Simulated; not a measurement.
## Sr3SnO: one change and its effect

System: Sr3SnO (Pm-3m, 5 atoms in the cell).
Method of the first run: DFT, PBEsol, plane waves, PAW, no spin polarisation.

The structure was built on a prototype by a generator; it need not be a known phase. The geometry comes from this level: PBE. Text and figures count atoms from 1; the logs count them from 0 in places.

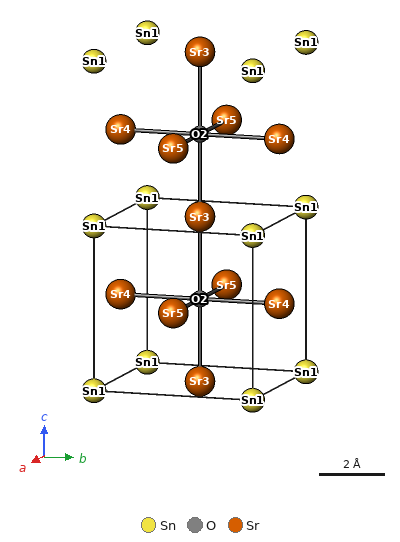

Fig. 1: The structure as given in the input (ball-and-stick view of the cell of the calculation, repeated 1 × 1 × 2, seen slightly off an axis; atoms are numbered from 1 in the order of the input).

Input, the first run:
```yaml
crystal:
  lattice:
    - [5.1727415582, 0.0, 0.0]
    - [0.0, 5.1727415582, 0.0]
    - [0.0, 0.0, 5.1727415582]
  atoms:
    - { symbol: Sn, position: [0.0, 0.0, 0.0] }
    - { symbol: O, position: [0.5, 0.5, 0.5] }
    - { symbol: Sr, position: [0.5, 0.5, 0.0] }
    - { symbol: Sr, position: [0.5, 0.0, 0.5] }
    - { symbol: Sr, position: [0.0, 0.5, 0.5] }
kpoints:
  mp_grid: { grid: [4, 4, 4] }
hamiltonian:
  xc: pbesol
scf:
  occupations: { method: fermi_dirac, width: 0.02 }
relax:
  f_tol: 0.005
  cell: {}
```

Command:
```bash
dft run input.yaml --threads 4 --pin off --max-ram 7372MiB --backend cpu --events-out ev --progress --plain --runs-dir out
```

Hardware: 4 threads of AMD EPYC (Zen 3), 64 GiB of memory available, shared host.

Output, shortened to warnings, some set-up lines, iterations and results (the first run):
```
Basis set: ecut = 420 eV, 2721 PW (Γ), exchange–correlation on 72×72×72 points (8 copies of the dense FFT grid, shifted against one another)
Symmetry: 48 space group operations
k-points: 10 of 64
Initial density: superposition of atomic densities (neutral atoms: chi_scale 0, normalization atom), corrected by the library's trained network
[...]
SCF iter   1: F=—  HF=-16992.543057 eV  |F-HF|=—  |Δ(HF+E_count)|=         —  Δρ=1.02e-2  dr2=1.66e-1  ethr=1.77e-3  ⟨swp⟩=10.0  Hψ=1711  notcnv=0
SCF iter   2: F=—  HF=-16992.517637 eV  |F-HF|=—  |Δ(HF+E_count)|=   2.54e-2  Δρ=6.66e-3  dr2=4.44e-2  ethr=3.33e-4  ⟨swp⟩=2.9  Hψ=605  notcnv=0  defer=6
SCF iter   3: F=—  HF=-16992.508002 eV  |F-HF|=—  |Δ(HF+E_count)|=   9.64e-3  Δρ=8.93e-4  dr2=1.53e-3  ethr=8.89e-5  ⟨swp⟩=2.4  Hψ=503  notcnv=0  defer=8
SCF iter   4: F=—  HF=-16992.507460 eV  |F-HF|=—  |Δ(HF+E_count)|=   5.42e-4  Δρ=1.94e-4  dr2=9.12e-5  ethr=3.05e-6  ⟨swp⟩=2.0  Hψ=514  notcnv=0  defer=8
SCF iter   5: F=—  HF=-16992.507246 eV  |F-HF|=—  |Δ(HF+E_count)|=   2.14e-4  Δρ=6.78e-5  dr2=1.00e-5  ethr=1.82e-7  ⟨swp⟩=2.0  Hψ=521  notcnv=0  defer=8
[... 30 lines ...]
SCF iter   4: F=—  HF=-16992.552720 eV  |F-HF|=—  |Δ(HF+E_count)|=   3.26e-7  Δρ=2.01e-6  dr2=1.63e-9  ethr=6.54e-10  ⟨swp⟩=2.0  Hψ=446  notcnv=0
SCF iter   5: F=—  HF=-16992.552720 eV  |F-HF|=—  |Δ(HF+E_count)|=   1.60e-9  Δρ=6.14e-7  dr2=2.12e-10  ethr=3.27e-12  ⟨swp⟩=2.1  Hψ=480  notcnv=0
SCF iter   6: F=-16992.552720 eV  HF=-16992.552720 eV  |F-HF|=7.28e-12  |Δ(HF+E_count)|=  1.16e-10  Δρ=4.81e-8  dr2=2.34e-12  ethr=1.00e-12  ⟨swp⟩=5.2  Hψ=1188  notcnv=0
SCF 5 converged in 6 iterations: F = -16992.552720 eV  dr2 = 2.34e-12
relax step   5: F+E_penalty+E_count = -16992.55272049 eV  Δ(F+E_penalty+E_count) = +3.387e-3 eV  max|allowed force component| = 2.334e-30 eV/Å  Δτ_max = 0.0000 Å  P = -0.047 …
basis re-selected at this cell: Δ(F+E_penalty+E_count) = +3.387e-3 eV, ΔP = -0.043 GPa vs the last step (what re-selecting the basis moved, of the pressure what is left beyond the Pulay correction that the steps carried, after the strain that the cell walked since its last selection, with what the …
SCF converged after 6 iterations
Free energy (F): -16992.552720 eV
Harris-Foulkes:  -16992.552720 eV  (|F-HF|=7.28e-12)
Internal energy: -16992.551526 eV  (E = F + TS)
E sigma→0 (E₀):  -16992.552123 eV
Entropy (-TS):   -0.001194 eV (-0.239 meV/atom)
Fermi energy:    9.587687 eV
--- Per-component energies (eV) ---
  E_band       = -347.606389
  E_kinetic    = 1101.328485
  E_local      = -3201.779555  (includes V_loc(G=0)·N_el)
  E_nonlocal   = 628.214764
  E_hartree    = 1160.330313
  E_xc         = -968.880476
  E_vxc        = -677.680042  (∫ρ·V_xc dr)
  E_paw        = -12152.593305  (= ΣΔE_a)
  E_vpaw       = -518.353131  (= ΣTr[D̂ρ^β])
  E_aug_tail   = 0.002420  (compensation charges beyond the density's cutoff)
  E_ewald      = -3559.897342
  E_core_change = 0.723170  (= ΣΔE_core)
  E_smearing   = -0.001194  (= −TS)
  E_closure    = 0.000000  (closes the sum)
  Σ components = -16992.552720   (vs F -16992.552720, Δ=0.00e0)
--- Forces (eV/Å), atoms counted from 1 ---
  atom   1  Sn     0.00000000     0.00000000     0.00000000
  atom   2  O      0.00000000    -0.00000000     0.00000000
  atom   3  Sr    -0.00000000     0.00000000    -0.00000000
  atom   4  Sr    -0.00000000     0.00000000    -0.00000000
  atom   5  Sr     0.00000000    -0.00000000    -0.00000000
  max |Σ_I F_I| component: 4.11e-30 eV/Å
--- Stress (GPa, compression-positive) ---
       -0.047004       0.000000      -0.000000
        0.000000      -0.047004      -0.000000
       -0.000000      -0.000000      -0.047004
  P = ⅓ Tr σ = -0.0470 GPa (-0.470 kbar)
--- Relaxed structure (4 steps of the walk, 4 accepted, 1 SCFs on fresh bases) ---
  F+E_penalty+E_count = -16992.55272049 eV   max|allowed force component| = 2.334e-30 eV/Å   (the final SCF, on the basis selected at the relaxed cell)
  cell:  # Å, volume = 132.0016 Å³
    - [5.0916635468540585, -9.62964972193618e-34, 7.0617431294198645e-34]
    - [-7.0617431294198645e-34, 5.0916635468540585, 6.419766481290786e-35]
    - [5.7777898331617076e-34, 6.419766481290786e-35, 5.0916635468540585]
  atoms:
[...]
```

The second run used a changed input.

The two runs side by side:

| quantity | the first run | the second run |
| --- | --- | --- |
| outcome | converged | converged |
| free energy per atom (eV) | −3398.5105 | −3455.6863 |
| pressure (GPa) | −0.05 | −0.01 |
| volume per atom (Å³) | 26.40 | 27.27 |
| largest force (eV/Å) | 0.000 | 0.000 |
| SCF iterations | 30 | 26 |
| irreducible k-points | 10 | 10 |
| wall time (shared host) | 3 s | 5.7 s |

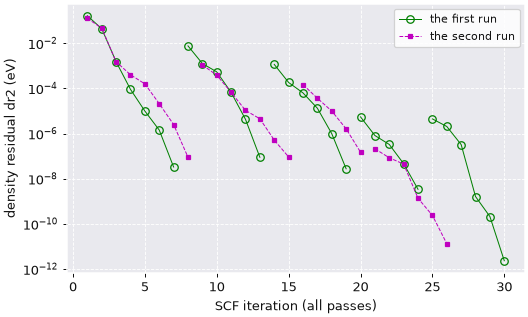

Fig. 2: Convergence of the two runs: density residual dr2 against the SCF iteration. A break in a curve parts two SCF passes. The first run takes 30 iterations in all, and the second run takes 26.

Which change of the input explains these differences?

The change (lines with − go, lines with + come):
```diff
-  xc: pbesol
+  xc: r2scan
```

The total energies belong to different methods, so their difference says nothing on which is more stable or more accurate. The volume per atom goes from 26.40 to 27.27 Å³. The functional changes from PBEsol to r2SCAN. The SCF takes 26 iterations over all geometry steps against 30. The default cutoff goes from 420 to 500 eV with the change. On the same kind of shared host the second run took about 1.9 times as long.

Output, shortened to warnings, some set-up lines, iterations and results (the second run):
```
Basis set: ecut = 500 eV, 3431 PW (Γ), exchange–correlation on 160×160×160 points (64 copies of the dense FFT grid, shifted against one another)
Symmetry: 48 space group operations
k-points: 10 of 64
Initial density: superposition of atomic densities (neutral atoms: chi_scale 0, normalization atom), corrected by the library's trained network
[...]
SCF iter   1: F=—  HF=-17278.260198 eV  |F-HF|=—  |Δ(HF+E_count)|=         —  Δρ=5.91e-3  dr2=1.28e-1  dr2_τ=5.68e-2  ethr=1.77e-3  ⟨swp⟩=10.8  Hψ=1781  notcnv=0
SCF iter   2: F=—  HF=-17278.435808 eV  |F-HF|=—  |Δ(HF+E_count)|=   1.76e-1  Δρ=3.59e-3  dr2=4.67e-2  dr2_τ=8.36e-4  ethr=2.57e-4  ⟨swp⟩=3.9  Hψ=678  notcnv=0  defer=9
SCF iter   3: F=—  HF=-17278.426643 eV  |F-HF|=—  |Δ(HF+E_count)|=   9.17e-3  Δρ=1.08e-3  dr2=1.53e-3  dr2_τ=1.34e-4  ethr=9.33e-5  ⟨swp⟩=3.0  Hψ=445  notcnv=0  defer=9
SCF iter   4: F=—  HF=-17278.426790 eV  |F-HF|=—  |Δ(HF+E_count)|=   1.47e-4  Δρ=5.74e-4  dr2=4.03e-4  dr2_τ=4.59e-5  ethr=3.07e-6  ⟨swp⟩=2.1  Hψ=541  notcnv=0  defer=9
SCF iter   5: F=—  HF=-17278.426810 eV  |F-HF|=—  |Δ(HF+E_count)|=   2.05e-5  Δρ=2.96e-4  dr2=1.60e-4  dr2_τ=1.41e-5  ethr=8.05e-7  ⟨swp⟩=2.0  Hψ=444  notcnv=0  defer=9
[... 24 lines ...]
SCF iter   4: F=—  HF=-17278.431422 eV  |F-HF|=—  |Δ(HF+E_count)|=   5.44e-9  Δρ=1.41e-6  dr2=1.37e-9  dr2_τ=2.79e-10  ethr=8.96e-11  ⟨swp⟩=2.1  Hψ=447  notcnv=0
SCF iter   5: F=—  HF=-17278.431422 eV  |F-HF|=—  |Δ(HF+E_count)|=  3.31e-10  Δρ=6.42e-7  dr2=2.39e-10  dr2_τ=6.67e-11  ethr=2.75e-12  ⟨swp⟩=2.1  Hψ=513  notcnv=0
SCF iter   6: F=-17278.431422 eV  HF=-17278.431422 eV  |F-HF|=3.64e-12  |Δ(HF+E_count)|=  3.09e-10  Δρ=1.27e-7  dr2=1.34e-11  dr2_τ=2.02e-12  ethr=1.00e-12  ⟨swp⟩=6.0  …
SCF 4 converged in 6 iterations: F = -17278.431422 eV  dr2 = 1.34e-11
relax step   4: F+E_penalty+E_count = -17278.43142209 eV  Δ(F+E_penalty+E_count) = +2.414e-4 eV  max|allowed force component| = 5.469e-30 eV/Å  Δτ_max = 0.0000 Å  P = -0.008 …
basis re-selected at this cell: Δ(F+E_penalty+E_count) = +2.414e-4 eV, ΔP = +0.001 GPa vs the last step (what re-selecting the basis moved, of the pressure what is left beyond the Pulay correction that the steps carried, after the strain that the cell walked since its last selection, with what the …
SCF converged after 6 iterations
Free energy (F): -17278.431422 eV
Harris-Foulkes:  -17278.431422 eV  (|F-HF|=3.64e-12)
Internal energy: -17278.429879 eV  (E = F + TS)
E sigma→0 (E₀):  -17278.430651 eV
Entropy (-TS):   -0.001543 eV (-0.309 meV/atom)
Fermi energy:    9.304972 eV
--- Per-component energies (eV) ---
  E_band       = -395.114339
  E_kinetic    = 1102.406824
  E_local      = -3256.103209  (includes V_loc(G=0)·N_el)
  E_nonlocal   = 618.705588
  E_hartree    = 1186.251595
  E_xc         = -940.019597
  E_vxc        = -744.897818  (∫ρ·V_xc dr)
  E_paw        = -12468.324375  (= ΣΔE_a)
  E_vpaw       = -529.331775  (= ΣTr[D̂ρ^β])
  E_aug_tail   = 0.001015  (compensation charges beyond the density's cutoff)
  E_vtau       = 41.601745  (kinetic-family band-sum trace: ∫τ·v_τ [+ j·A + Jᵃ·Aᵃ] dr)
  E_ewald      = -3521.612989
  E_core_change = 0.265269  (= ΣΔE_core)
  E_smearing   = -0.001543  (= −TS)
  E_closure    = 0.000000  (closes the sum)
  Σ components = -17278.431422   (vs F -17278.431422, Δ=0.00e0)
--- Forces (eV/Å), atoms counted from 1 ---
  atom   1  Sn    -0.00000000    -0.00000000    -0.00000000
  atom   2  O      0.00000000     0.00000000     0.00000000
  atom   3  Sr    -0.00000000     0.00000000     0.00000000
  atom   4  Sr    -0.00000000     0.00000000     0.00000000
  atom   5  Sr    -0.00000000    -0.00000000    -0.00000000
  max |Σ_I F_I| component: 6.84e-30 eV/Å
--- Stress (GPa, compression-positive) ---
       -0.008360      -0.000000       0.000000
       -0.000000      -0.008360      -0.000000
        0.000000      -0.000000      -0.008360
  P = ⅓ Tr σ = -0.0084 GPa (-0.084 kbar)
--- Relaxed structure (3 steps of the walk, 3 accepted, 1 SCFs on fresh bases) ---
  F+E_penalty+E_count = -17278.43142209 eV   max|allowed force component| = 5.469e-30 eV/Å   (the final SCF, on the basis selected at the relaxed cell)
  cell:  # Å, volume = 136.3536 Å³
    - [5.147016319945409, -2.9691419975969887e-34, -3.209883240645393e-34]
[...]
```
